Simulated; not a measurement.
Sc (Pm-3m, No. 221): the geometry given to an electronic-structure calculation, possibly off equilibrium; the starting structure was generated, so it need not be a known form of this composition.

```cif
data_structure
_symmetry_space_group_name_H-M 'P 1'
_symmetry_Int_Tables_number 1
_cell_length_a 3.0082
_cell_length_b 3.0082
_cell_length_c 3.0082
_cell_angle_alpha 90.000
_cell_angle_beta 90.000
_cell_angle_gamma 90.000
_cell_volume 27.22
loop_
_atom_site_label
_atom_site_type_symbol
_atom_site_fract_x
_atom_site_fract_y
_atom_site_fract_z
_atom_site_occupancy
Sc1 Sc 0.00000 0.00000 0.00000 1
```

Q: What will a HAADF-like image along [221] show? Simulation: incoherent imaging, intensity Z^1.7 per atom, probe width 0.69 Å, thin sample. The probe carries 25 % of its weight in a tail 2.5 times as wide. The display is stretched by a gamma of 0.65; percentages refer to the linear signal. The speckle of an amorphous layer was added.

A: The columns repeat on a centred rectangular net of 1.42 × 4.25 Å (plane group c2mm). All columns are alike (Sc). The shortest distance between visible columns is 1.42 Å in projection. Along the beam the structure repeats every 9.02 Å (by the cell; the image doesn't show it).

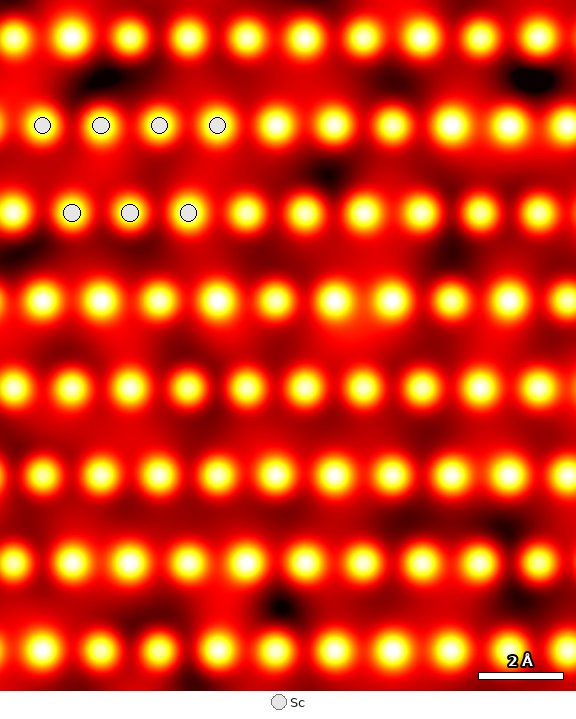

The simulated image, with the columns of the model marked in one corner.

Cost: the calculation behind this took 1.3 s of wall time on 2 threads (processor not recorded). The program was a development build.
